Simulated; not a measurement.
Pt (P6_3/mmc, No. 194): the input geometry of a calculation; the starting structure was generated, so it need not be a known form of this composition.

```
Pt
1.0
     2.73333    0.00000    0.00000
    -1.36667    2.36714    0.00000
     0.00000    0.00000    4.76342
Pt
2
Direct
  0.33333 0.66667 0.25000
  0.66667 0.33333 0.75000
```

Q: What will a HAADF-like image along [100] show? The image is simulated as a sum over atoms of Z^1.7, blurred by a 1.30 Å probe (no channelling). The probe carries 15 % of its weight in a tail 2.5 times as wide. Shot noise was added.

A: The columns repeat on a rectangular net of 2.37 × 4.76 Å (plane group p2mg). All columns are alike (Pt). The shortest distance between visible columns is 2.37 Å in projection. Along the beam the structure repeats every 2.73 Å (by the cell; the image doesn't show it).

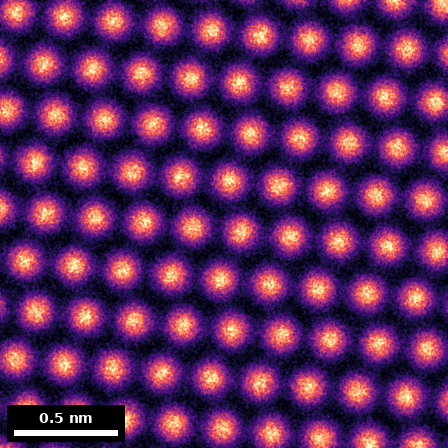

The simulated image.

A run of the calculation behind this (2 atoms in its input) needed 2 min of wall time on 2 threads of Arm Neoverse V1, with a peak memory of 1.6 GiB. The host was shared, and the program was a development build.
